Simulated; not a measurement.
```xyz
8
Lattice="3.8378 0.0000 0.0000 0.0000 11.2848 0.0000 0.0000 0.0000 4.4260" Properties=species:S:1:pos:R:3 pbc="T T T"
Th    0.0000    1.4444    1.1065
Th    1.9189    7.0868    1.1065
Th    0.0000    9.8403    3.3195
Th    1.9189    4.1979    3.3195
P     0.0000    4.3761    1.1065
P     1.9189   10.0185    1.1065
P     0.0000    6.9086    3.3195
P     1.9189    1.2663    3.3195
```

Space group Cmcm; started from the CrB prototype, which need not be the ambient phase; changed on purpose from its base cell (volume × 1.040); computed pressure about −3 GPa in this cell.

The calculation used an electronic-structure code, DFT PBEsol, scalar-relativistic, plane waves, PAW.

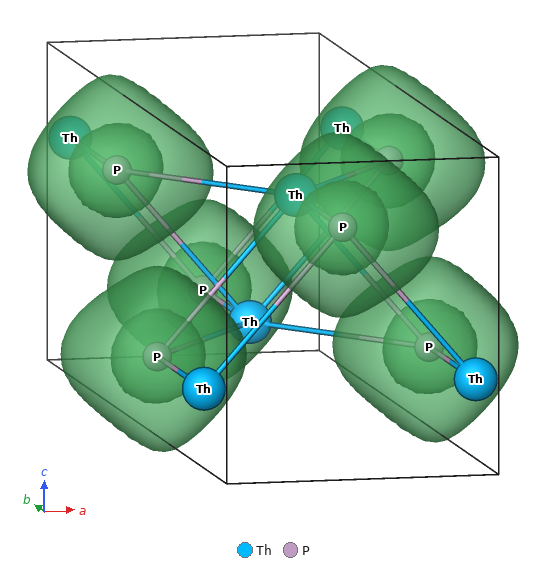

ThP. Isosurface of the ELF at 0.7 (green), seen slightly off an axis. Only the valence region is drawn (cores and ρ < 0.01 e/Å³ removed). Sticks mark near contacts.

In a PAW calculation such maps are meaningful between the atoms, not at the nuclei.

Q: Where are the electrons localised?

A: At this value the surface marks out four regions wrapped around P (the valence shell of each), counted in one cell of 8 atoms. Regions shared between cells count once. Profiles from the grid: Th–P (2.93 Å): the ELF peaks at about 0.80 in the valence shell of P, 0.8 Å from its nucleus, and drops to about 0.25 between the two atoms. Th–P (3.32 Å): the ELF peaks at about 0.85 in the valence shell of P, 1.0 Å from its nucleus, and drops to about 0.15 between the two atoms.

Q: Metal or insulator at this level of theory?

A: It has no gap at the Fermi level at this level of theory.

Time and hardware: a run of the PBEsol fixed-volume relaxation behind this (4 atoms in its input) took 22 s of wall time on 4 threads of Arm Neoverse V2. Launch command: `dft run input.yaml --threads 4 --pin off --max-ram 4096MiB --backend cpu --events-out ev --progress --plain --runs-dir out`. The host was shared with other jobs. The program was a development build.
